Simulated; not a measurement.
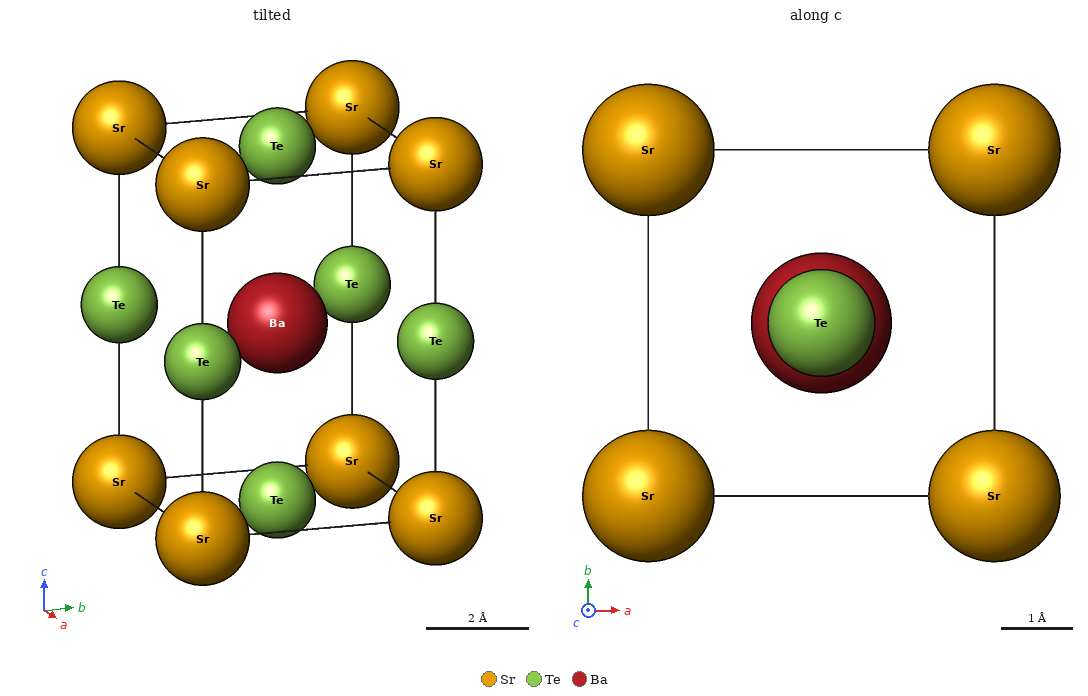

The image is a spheres-only drawing of a crystal, viewed slightly off an axis and along the c axis. The lines enclose the conventional unit cell; boundary atoms appear with their images.

BaSrTe2, space group P4/mmm (No. 123), a = 4.879 Å, b = 4.879 Å, c = 7.199 Å, α = 90.00°, β = 90.00°, γ = 90.00°. The cell started as a structure type filled with these elements by a generator (whether the compound takes this form wasn't checked). The cell was then strained or its atoms displaced on purpose. The program was used for an electronic-structure calculation on it.

This one geometry was computed with an electronic-structure code (DFT, plane waves, PAW) at three levels of theory: PBE, HSE06 and r2SCAN. It was relaxed with r2SCAN and then strained.

> How does the band gap change with the level of theory?

PBE: a gap of 1.75 eV, direct; r2SCAN: a gap of 2.13 eV, direct; HSE06: a gap of 2.47 eV, direct.

> Collect the results in a table.

| level | cutoff (eV) | k-mesh of the run's cell | gap (eV) | pressure (GPa) |
| --- | --- | --- | --- | --- |
| PBE | 420 | 6×6×4 | 1.75 | -1.0 |
| HSE06 | 420 | 4×4×4 | 2.47 | -1.3 |
| r2SCAN | 500 | 6×6×4 | 2.13 | -1.1 |

Gaps are taken on the k-mesh, the band path or extra points of each run.

Wall time of the runs with 4 atoms in the input: PBE single point, 1.5 s; r2SCAN single point, 2.9 s; HSE06 single point, 55 s. They ran on 4 threads (processor not recorded). Launch command: `dft run input.yaml --threads 4 --pin off --max-ram 3686MiB --backend cpu --events-out ev --progress --plain --runs-dir out`. This isn't a like-for-like benchmark. The program was a development build.
